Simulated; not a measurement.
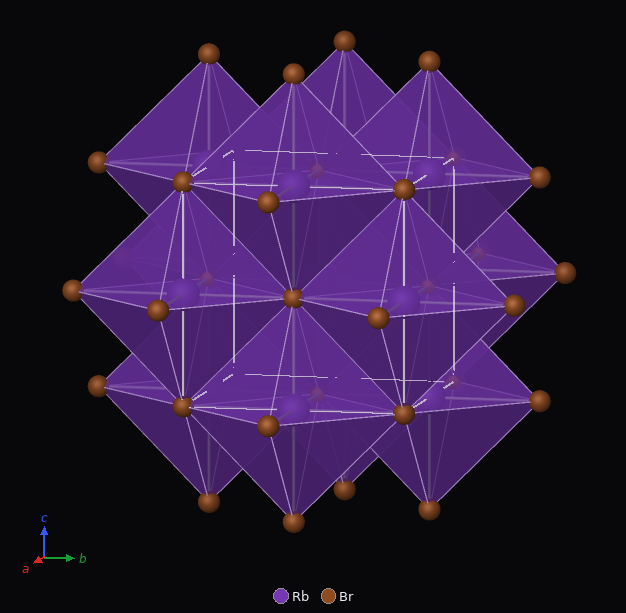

This polyhedral model is shown slightly off an axis. The frame is the conventional unit cell; atoms at its boundary are shown with their periodic copies. Some atoms of the next cells are drawn as well.

RbBr, rock salt (NaCl type), space group Fm-3m (No. 225), a = 7.017 Å, b = 7.017 Å, c = 7.017 Å, α = 90.00°, β = 90.00°, γ = 90.00°. Provenance: a structure type known for this compound. Earlier steps of the study may have refined or changed the cell and positions. A calculation with the program used it as input.

This one geometry was computed with an electronic-structure code (DFT, plane waves, PAW) at six levels of theory: PBE, PBEsol, PBE with spin-orbit coupling, HSE06, r2SCAN and LDA.

Which level gives the highest pressure at this volume, and what does that say about its equilibrium volume?

Highest: PBE (0.0 GPa), PBE with spin-orbit coupling (0.0 GPa) and HSE06 (-0.2 GPa), which points to the largest equilibrium volume. Lowest, with the smallest volume: LDA (-1.9 GPa). Levels within 0.5 GPa of each other can't be told apart.

How does the band gap change with the level of theory?

LDA: a gap of 3.79 eV on the k-mesh; PBE with spin-orbit coupling: a gap of 4.03 eV on the k-mesh; PBEsol: a gap of 4.06 eV on the k-mesh; PBE: a gap of 4.19 eV, direct; r2SCAN: a gap of 4.79 eV on the k-mesh; HSE06: a gap of 5.34 eV on the k-mesh.

Collect the results in a table.

| level | cutoff (eV) | k-mesh of the run's cell | gap (eV) | pressure (GPa) |
| --- | --- | --- | --- | --- |
| PBE | 420 | 8×8×8 | 4.19 | 0.0 |
| PBEsol | 420 | 8×8×8 | 4.06 | -0.9 |
| PBE with spin-orbit coupling | 420 | 8×8×8 | 4.03 | 0.0 |
| HSE06 | 420 | 4×4×4 | 5.34 | -0.2 |
| r2SCAN | 500 | 8×8×8 | 4.79 | -0.5 |
| LDA | 420 | 8×8×8 | 3.79 | -1.9 |

Gaps are taken on the k-mesh, the band path or extra points of each run.

Wall times with 2 atoms in the input: LDA single point, 1.4 s; PBEsol single point, 1.5 s; r2SCAN single point, 3.8 s; PBE single point with spin-orbit coupling, 8.4 s; PBE single point, 9 s; HSE06 single point, 11 s. They ran on 2 threads of Arm Neoverse V1. Launch command: `dft run input.yaml --threads 2 --pin off --max-ram 2662MiB --backend cpu --events-out ev --progress --plain --runs-dir out`. This isn't a like-for-like benchmark. The hosts were shared, so the times are rough. The program was a development build.
